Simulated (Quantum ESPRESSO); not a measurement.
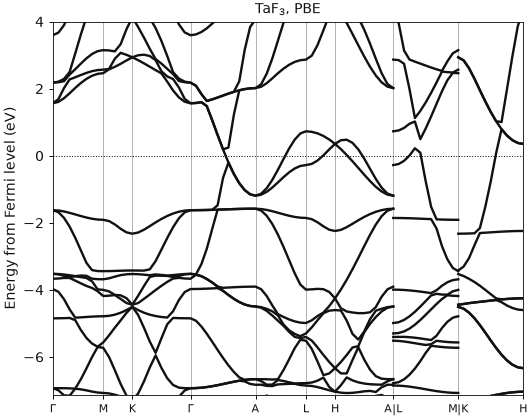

Band structure. Energies are counted from the Fermi level.

Q: What lattice type does the k path imply?

A: A hexagonal (primitive) lattice: the path Γ–M–K–Γ–A–L–H–A|L–M|K–H runs through the special points of its Brillouin zone.

System: TaF3, space group P6/mmm (No. 191), 4 atoms in the cell.

```xyz
4
Lattice="4.3319 0.0000 0.0000 -2.1660 3.7516 0.0000 0.0000 0.0000 2.9110" Properties=species:S:1:pos:R:3 pbc="T T T"
Ta    0.0000    0.0000    0.0000
F     2.1660    0.0000    0.0000
F    -1.0830    1.8758    0.0000
F     1.0830    1.8758    0.0000
```

Computed with Quantum ESPRESSO: PBE, GBRV 1.5 PBE, no spin polarisation, no spin-orbit coupling, 6×6×7 k mesh, 762 eV cutoff, Fermi-Dirac smearing of 0.05 eV.

Q: Metal, semiconductor or insulator?

A: A metal: bands cross the Fermi level along this path.

Q: Which levels at H lie nearest to the Fermi level?

A: At H the nearest levels lie 2.24 eV below and 0.35 eV above the Fermi level.

The k mesh is coarse. Spin-orbit coupling is left out, which matters for Ta. The cell was built by a generator and needn't be a form met in nature. Bands are joined in order of energy, so crossings between the computed points show as kinks or gaps.

Cost: the Quantum ESPRESSO run behind this (4 atoms in its input) took 3.9 min on one thread of Arm Neoverse V2. The host was shared with other jobs. Quantum ESPRESSO was version 7.5.
